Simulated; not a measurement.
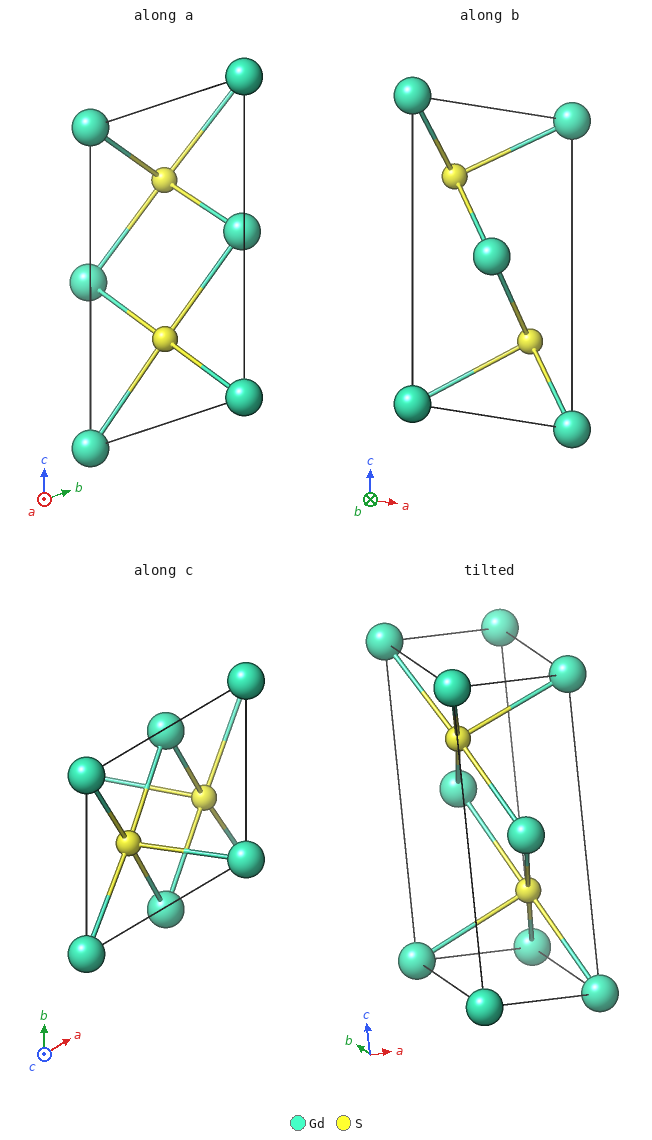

Structure drawing (ball-and-stick), viewed along the a axis, along the b axis, along the c axis and slightly off an axis. The outline marks the unit cell.

Lattice parameters: a = 3.9398 Å, b = 3.9482 Å, c = 6.8176 Å, α = 73.947°, β = 89.735°, γ = 60.579°.

Record the structure as a CIF in P1 with every atom of the cell, with free fractional coordinates to two decimals.

```cif
data_structure
_symmetry_space_group_name_H-M 'P 1'
_symmetry_Int_Tables_number 1
_cell_length_a 3.9398
_cell_length_b 3.9482
_cell_length_c 6.8176
_cell_angle_alpha 73.947
_cell_angle_beta 89.735
_cell_angle_gamma 60.579
_cell_volume 87.67
loop_
_atom_site_label
_atom_site_type_symbol
_atom_site_fract_x
_atom_site_fract_y
_atom_site_fract_z
_atom_site_occupancy
Gd1 Gd 0.00 0.00 0.00 1
S1 S 0.74 0.49 0.26 1
Gd2 Gd 0.50 0.99 0.52 1
S2 S 0.26 0.48 0.76 1
```

The structure comes from a structure type filled with these elements by a generator (whether the compound takes this form wasn't checked). The cell was then strained or its atoms displaced on purpose. It was set up as input for a calculation with the program.

Time and hardware: the PBE single point behind this (4 atoms in its input) was stopped at its time limit after 1.9 min of wall time on 2 threads of Intel Xeon Platinum 8259CL (Skylake/Cascade Lake), with a peak memory of 1.4 GiB. The host was shared, so the time is rough. The program was a development build.
